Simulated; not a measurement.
ScAlN2: GW calculation (part 2 of 2)

The same run, continued: ScAlN2 (4 atoms in the cell); G0W0 on HSE06, plane waves, PAW, no spin polarisation; cutoff 420 eV, 6×6×4 k-mesh, fixed occupations. The structure was built on a prototype by a generator; it need not be a known phase. The geometry comes from this level: r2SCAN. It belongs to a series of runs on one base structure; here: starting point.

Geometry of the input (Å; fractional positions):
```
3.3223  0.0000  0.0000
-1.6611  2.8772  0.0000
0.0000  0.0000  5.1666
Al 0.3333  0.6667  -0.0010
Sc 0.6667  0.3333  0.4857
N  0.3333  0.6667  0.3621
N  0.6667  0.3333  0.9032
```

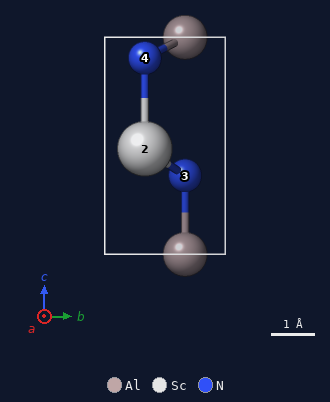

Figure 1. The input geometry (ball-and-stick view of the cell of the calculation, along the a axis; atoms are numbered from 1 in the order of the input).

Output, continued
```
  k-point 2: bands = ["-43.3229", "-20.5406", "-20.3290", "-20.3290", "-7.6089", "-6.6279", "3.1588", "5.3461", "5.3461", "5.4929", "6.4455", "6.4455", "13.2097", "14.1558"]
  k-point 23: bands = ["-43.2706", "-20.7521", "-20.5846", "-20.4510", "-6.2228", "-5.8850", "2.2844", "3.1510", "4.6609", "5.6379", "6.1877", "7.0335", "11.5408", "13.1402"]
  guard bands above this table: 2 of the run's 16 bands. The solve was not asked for them (output.publish_guard_bands: true or output.eigenvalues: true publishes all)
--- G₀W₀: contour deformation, 6 samples at zero and on the imaginary axis and 2 off it, 144 q-points, 185 empty bands' worth ---
  eigenvalues of the whole cell's RPA ε∞ on this k-mesh (on a slab, of 1 + 4πα/V) = 4.3483, 4.4023, 4.4023; static W/v taken at q = 0 is 0.227982
  gw.qp_kpoints: band_edges: 21 of 24 stored k-points solved, in 1 pass; an edge of the gap read off the rows below is read off those points alone
    valence top: of the k-points left out ik 6 came nearest to being solved in a further pass, in band 12 (counted from 1, as in the quasiparticle table): it holds the edge there only if its correction is more favourable than any solved in that band by at least 0.539 eV; those differ by 0.174 eV
    conduction bottom: of the k-points left out ik 1 came nearest to being solved in a further pass, in band 13 (counted from 1, as in the quasiparticle table): it holds the edge there only if its correction is more favourable than any solved in that band by at least 0.713 eV; those differ by 0.293 eV
    ik  band        ε_KS         Σx   Σc(E_QP)       V_xc       Z   E_QP_lin       E_QP  E_QP is
     0    11      6.4297   -20.8146     2.7832   -17.8327  0.7866     6.2306     6.2310  root
     0    12      6.6927   -21.1242     2.8104   -18.2548  0.7807     6.6336     6.6337  root
     0    13     11.5066    -8.4549    -3.7149   -12.5050  0.8281    11.8426    11.8418  root
     0    14     13.7750    -9.8952    -6.0596   -16.7361  0.7803    14.5646    14.5563  root
     2    11      6.4455   -20.7557     2.7536   -17.8181  0.7863     6.2611     6.2615  root
     2    12      6.4455   -20.7557     2.7536   -17.8181  0.7863     6.2611     6.2615  root
     2    13     13.2097    -9.0888    -3.9041   -13.4148  0.8160    13.6330    13.6316  root
     2    14     14.1558   -10.3665    -6.2232   -17.3945  0.7720    14.9700    14.9605  root
     3    11      6.2678   -20.8150     2.8020   -17.8387  0.7846     6.0931     6.0934  root
     3    12      6.7250   -21.1484     2.8235   -18.2588  0.7811     6.6589     6.6590  root
     3    13     12.8309    -9.0425    -4.0108   -13.4613  0.8157    13.2402    13.2389  root
     3    14     13.1547    -9.2000    -5.3329   -15.1848  0.7972    13.8113    13.8066  root
     4    11      6.3684   -20.9157     2.7968   -17.9685  0.7842     6.2177     6.2180  root
     4    12      6.4877   -20.8792     2.8428   -17.9319  0.7816     6.3830     6.3832  root
     4    13     13.0818    -8.7474    -4.4042   -13.6147  0.8117    13.5467    13.5448  root
     4    14     13.5663    -9.8239    -5.1759   -15.6407  0.7913    14.2118    14.2071  root
     7    11      6.3099   -21.2664     2.8266   -18.4173  0.7785     6.2874     6.2874  root
     7    12      6.6891   -20.9402     2.8466   -17.9886  0.7822     6.5839     6.5841  root
     7    13     12.1880    -8.5972    -4.8482   -13.9956  0.8090    12.7411    12.7382  root
     7    14     13.8374    -8.1721    -4.2964   -12.8620  0.8105    14.2325    14.2310  root
     8    11      6.5041   -21.3883     2.8467   -18.4955  0.7805     6.4579     6.4579  root
     8    12      6.5815   -20.8686     2.8392   -17.9254  0.7821     6.4774     6.4776  root
     8    13     12.4253    -8.5307    -4.8230   -13.8875  0.8090    12.9617    12.9590  root
     8    14     13.6949    -8.5469    -4.5623   -13.5537  0.8029    14.1414    14.1393  root
     9    11      6.5430   -20.8496     2.8653   -17.8742  0.7825     6.4328     6.4329  root
     9    12      6.5639   -21.4104     2.8573   -18.5001  0.7811     6.5109     6.5110  root
     9    13     12.4195    -8.3781    -4.7005   -13.5478  0.8092    12.8909    12.8888  root
     9    14     13.5091    -7.9973    -4.7743   -13.2587  0.8081    13.9986    13.9962  root
    10    11      6.3996   -21.3065     2.8507   -18.4157  0.7797     6.3595     6.3595  root
    10    12      6.6466   -20.9911     2.8384   -18.0669  0.7819     6.5607     6.5608  root
    10    13     12.0583    -8.0104    -4.6488   -13.1141  0.8139    12.5152    12.5133  root
    10    14     13.8617    -8.4220    -4.7080   -13.6207  0.8046    14.3549    14.3524  root
    11    11      6.4706   -21.3546     2.8088   -18.5466  0.7789     6.4715     6.4715  root
    11    12      6.7035   -20.8106     2.8878   -17.7775  0.7836     6.5580     6.5583  root
    11    13     12.0386    -8.0882    -4.7185   -13.2617  0.8114    12.4955    12.4936  root
    11    14     13.3021    -8.5069    -4.3929   -13.3785  0.8122    13.7828    13.7808  root
    12    11      6.6402   -21.4991     2.8430   -18.6335  0.7806     6.6176     6.6176  root
    12    12      6.7199   -21.0161     2.8711   -18.0385  0.7830     6.6133     6.6134  root
    12    13     12.0119    -7.6728    -4.6326   -12.7162  0.8149    12.4242    12.4227  root
    12    14     13.3395    -8.3852    -4.4958   -13.3505  0.8099    13.8111    13.8090  root
    13    11      6.7176   -21.0373     2.8769   -18.0603  0.7832     6.6174     6.6175  root
    13    12      6.7788   -21.6210     2.8652   -18.7215  0.7817     6.7444     6.7444  root
    13    13     12.1699    -8.0909    -4.7708   -13.3186  0.8097    12.6288    12.6268  root
    13    14     13.1350    -6.7934    -4.2418   -11.3547  0.8241    13.4553    13.4544  root
    14    11      6.0097   -21.0817     2.9095   -18.1271  0.7767     5.9646     5.9646  root
    14    12      6.7290   -21.0661     2.8196   -18.1688  0.7817     6.6513     6.6514  root
    14    13     12.7422    -9.1851    -5.1480   -14.9614  0.8013    13.3747    13.3706  root
    14    14     13.0997    -9.0286    -5.2287   -14.8742  0.7979    13.7208    13.7167  root
    15    11      6.0630   -20.9466     2.9113   -17.9569  0.7783     5.9846     5.9847  root
    15    12      6.6948   -21.1625     2.8176   -18.2781  0.7817     6.6280     6.6280  root
    15    13     12.8111    -8.8544    -4.9098   -14.3023  0.8034    13.3520    13.3491  root
    15    14     13.3079    -9.4051    -5.3237   -15.3823  0.7938    13.9663    13.9614  root
    16    11      6.0789   -20.8796     2.9167   -17.8712  0.7790     5.9871     5.9872  root
    16    12      6.6715   -21.1855     2.8542   -18.2462  0.7825     6.5863     6.5864  root
    16    13     12.9270    -8.5530    -4.6500   -13.6432  0.8052    13.3692    13.3673  root
    16    14     13.4499    -9.8575    -5.5350   -16.1147  0.7889    14.1783    14.1720  root
    17    11      6.0861   -21.0575     2.9408   -18.0642  0.7774     6.0336     6.0336  root
    17    12      6.7787   -20.8738     2.7976   -17.9722  0.7830     6.6746     6.6747  root
    17    13     12.0968    -8.4278    -4.6806   -13.5708  0.8099    12.5613    12.5593  root
    17    14     13.3466    -9.5659    -4.9593   -15.1481  0.7978    13.9737    13.9696  root
    18    11      6.1501   -20.8867     2.9462   -17.8308  0.7801     6.0403     6.0405  root
    18    12      6.8586   -21.2406     2.7743   -18.4210  0.7822     6.8133     6.8133  root
    18    13     12.2310    -8.6684    -4.7230   -13.8718  0.8070    12.7136    12.7113  root
    18    14     13.2272    -9.1060    -4.9443   -14.6458  0.8010    13.8264    13.8227  root
    19    11      6.3576   -21.0913     2.9131   -18.0702  0.7819     6.2496     6.2497  root
    19    12      6.9187   -21.4330     2.7911   -18.6116  0.7822     6.8885     6.8885  root
    19    13     12.1409    -8.5246    -4.6594   -13.6553  0.8088    12.6142    12.6121  root
    19    14     13.2427    -9.0543    -5.1506   -14.8234  0.7991    13.8654    13.8612  root
    20    11      6.1845   -21.0092     2.9242   -18.0029  0.7797     6.1023     6.1023  root
    20    12      6.8578   -21.2187     2.7785   -18.3899  0.7823     6.8075     6.8075  root
    20    13     12.0414    -8.2793    -4.6114   -13.3326  0.8111    12.4850    12.4832  root
    20    14     13.3757    -9.5536    -5.0266   -15.2133  0.7970    14.0131    14.0087  root
    21    11      5.5048   -20.9945     3.2559   -17.6161  0.7728     5.3821     5.3823  root
    21    12      6.9276   -21.0465     2.8420   -18.0913  0.7832     6.8142     6.8144  root
    21    13     11.5565    -8.3203    -4.6537   -13.4412  0.8130    12.0256    12.0237  root
    21    14     13.7603   -10.1843    -5.4513   -16.3909  0.7953    14.5219    14.5155  root
    22    11      5.5592   -20.5773     2.9523   -17.4840  0.7797     5.4180     5.4182  root
    22    12      6.9953   -21.3400     2.7835   -18.5103  0.7824     6.9491     6.9491  root
    22    13     11.5490    -8.6176    -4.6662   -13.7932  0.8115    12.0607    12.0584  root
    22    14     13.5408    -9.5604    -5.2994   -15.5183  0.7914    14.2044    14.1993  root
    23    11      6.1877   -21.0917     2.8975   -18.0751  0.7824     6.0684     6.0686  root
    23    12      7.0335   -21.4886     2.7474   -18.7316  0.7820     7.0238     7.0238  root
    23    13     11.5408    -8.8783    -4.6802   -14.1060  0.8103    12.0910    12.0883  root
    23    14     13.1402    -8.7578    -5.1895   -14.5542  0.8008    13.7511    13.7471  root
```

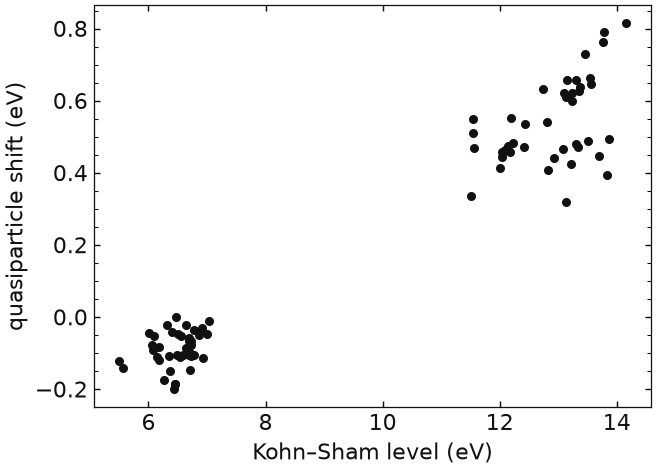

Figure 2. Quasiparticle corrections (linearised) against the Kohn–Sham levels, for the bands and k-points computed. On this mesh the gap goes from 4.47 to 4.82 eV.

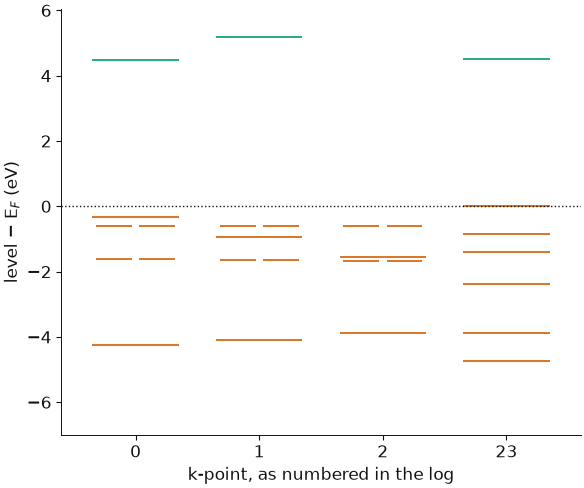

Figure 3. Kohn–Sham levels near the Fermi level (dotted) at the few k-points that the log prints; levels within 0.02 eV of each other stand side by side. Among these points the highest filled and lowest empty levels are 4.47 eV apart, which is the gap on the mesh.

Summary

- outcome: converged
- space group (tolerance 0.01 Å): P3m1 (156)
- electrons treated: 24
- free energy: −3447.6510 eV
- Fermi energy: 7.033 eV
- gap on the k-point mesh: 4.47 eV
- quasiparticle gap on the mesh: 4.82 eV
- hardware: 2 threads of Arm Neoverse V1, 24 GiB of memory available, shared host
- wall time: 6.7 min (CPU time 13 min)
- peak memory: 1.6 GiB

Notes

The GW levels are not extrapolated in basis or mesh.
